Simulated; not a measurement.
**ZnS: density, localisation and related maps**

```yaml
crystal:
  lattice:
    - [6.84091, 0.00000, 0.00000]
    - [0.00000, 3.88668, 0.00000]
    - [0.00000, 0.00000, 6.56472]
  atoms:
    - { symbol: Zn, position: [0.84307, 0.25000, 0.09850] }
    - { symbol: Zn, position: [0.15693, 0.75000, 0.90150] }
    - { symbol: Zn, position: [0.65693, 0.75000, 0.59850] }
    - { symbol: Zn, position: [0.34307, 0.25000, 0.40150] }
    - { symbol: S, position: [0.69371, 0.25000, 0.40744] }
    - { symbol: S, position: [0.30629, 0.75000, 0.59256] }
    - { symbol: S, position: [0.80629, 0.75000, 0.90744] }
    - { symbol: S, position: [0.19371, 0.25000, 0.09256] }
```

Space group Pnma; a cell that goes back to a database of computed crystals (as listed there, or changed since), not necessarily the ambient phase; started from the GeS-62 prototype, which need not be the ambient phase.

Level of theory: DFT, PBEsol, plane waves, PAW.

In a PAW calculation such maps are meaningful between the atoms, not at the nuclei.

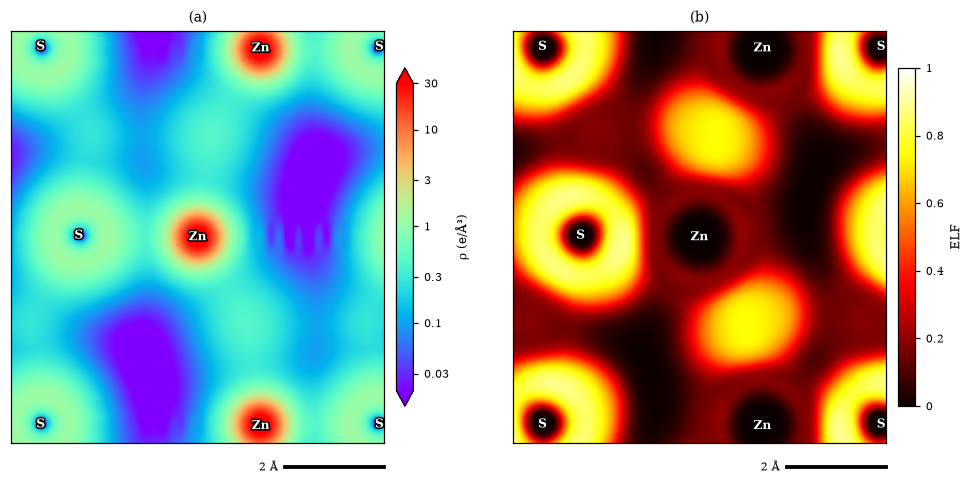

Figure 1. (a) valence charge density (pseudo); (b) electron localisation function on the (011̄) plane of the conventional cell.

### Describe what can be read from this map.

- Atoms in the plane: Zn and S.
- Zn–S (2.40 Å): the density is about 0.44 e/Å³ at the midpoint; the ELF peaks at about 0.90 in the valence shell of S, 0.9 Å from its nucleus, and is about 0.55 at the midpoint.
- The density dies away to nearly zero in the voids.

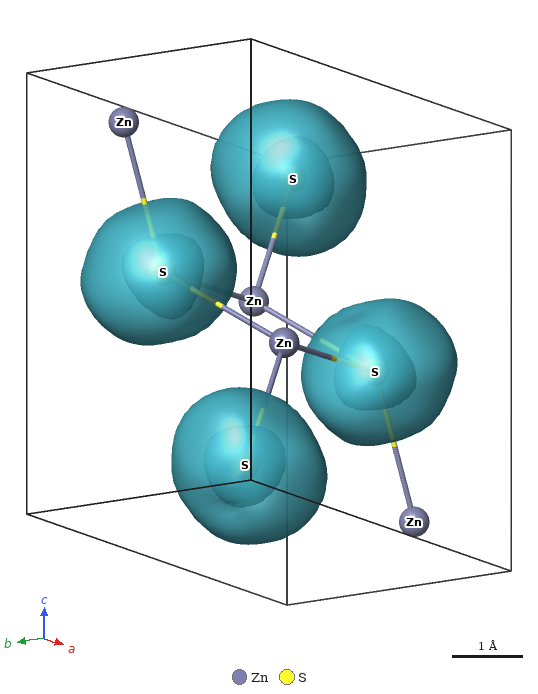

Figure 2. Isosurface of the electron localisation function at 0.75 (cyan), seen at an oblique angle. Only the valence region is drawn (cores and ρ < 0.01 e/Å³ removed). Sticks mark near contacts.

### What do the ELF domains correspond to?

At this value the surface marks out four regions wrapped around S (the valence shell of each), counted in one cell of 8 atoms. Regions shared between cells count once.


Zn–S (2.27 Å): the ELF peaks at about 0.90 in the valence shell of S, 0.8 Å from its nucleus, and is about 0.55 at the midpoint. Zn–S (2.33 Å): the ELF peaks at about 0.90 in the valence shell of S, 0.8 Å from its nucleus, and is about 0.55 at the midpoint.

### Does the calculation make it a metal, or give it a gap?

It is gapped, with a Kohn–Sham gap of 2.2 eV on the k-point mesh, an upper bound to the gap of this method.

Time and hardware: the PBEsol relaxation behind this (8 atoms in its input) took 4.9 min (wall time) on 2 threads of AMD EPYC 7R13 (Zen 3), with a peak memory of 0.69 GiB. Command: `dft run input.yaml --threads 2 --pin off --max-ram 29491MiB --backend cpu --events-out ev --progress --plain --runs-dir out`. The host was shared with other jobs. The program was a development build.
